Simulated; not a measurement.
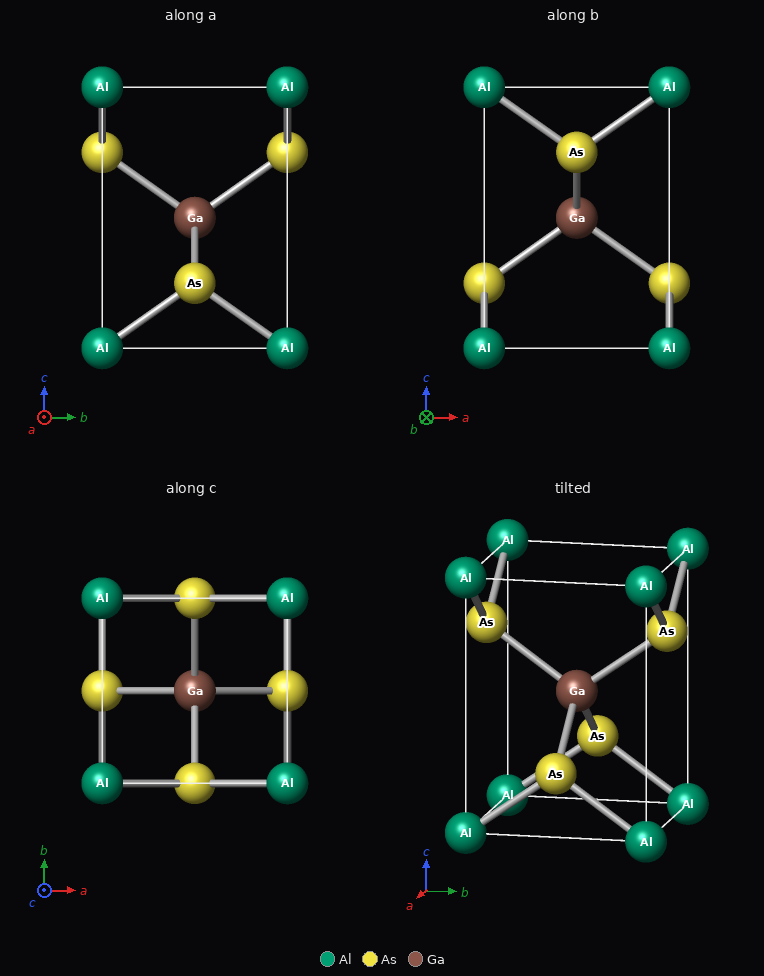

The image is a ball-and-stick drawing of a crystal, viewed along the a axis, along the b axis, along the c axis and slightly off an axis. The conventional unit cell is drawn as a box.

Lattice parameters: a = 4.016 Å, b = 4.016 Å, c = 5.662 Å, α = 90.00°, β = 90.00°, γ = 90.00°. Put a along x and b in the xy plane.

> Express the structure as a POSCAR file.

```
Al As Ga
1.0
     4.016    0.000    0.000
     0.000    4.016    0.000
     0.000    0.000    5.662
Al As Ga
1 2 1
Direct
  0.0000 0.0000 0.0000
  0.0000 0.5000 0.2493
  0.5000 0.0000 0.7507
  0.5000 0.5000 0.5000
```

Its origin is a structure type filled with these elements by a generator (whether the compound takes this form wasn't checked). Earlier steps of the study may have refined or changed the cell and positions. It was the input of a calculation with the program.

Time and hardware: the run behind this (4 atoms in its input) took 26 s (wall time) on 2 threads (processor not recorded). The program was a development build.
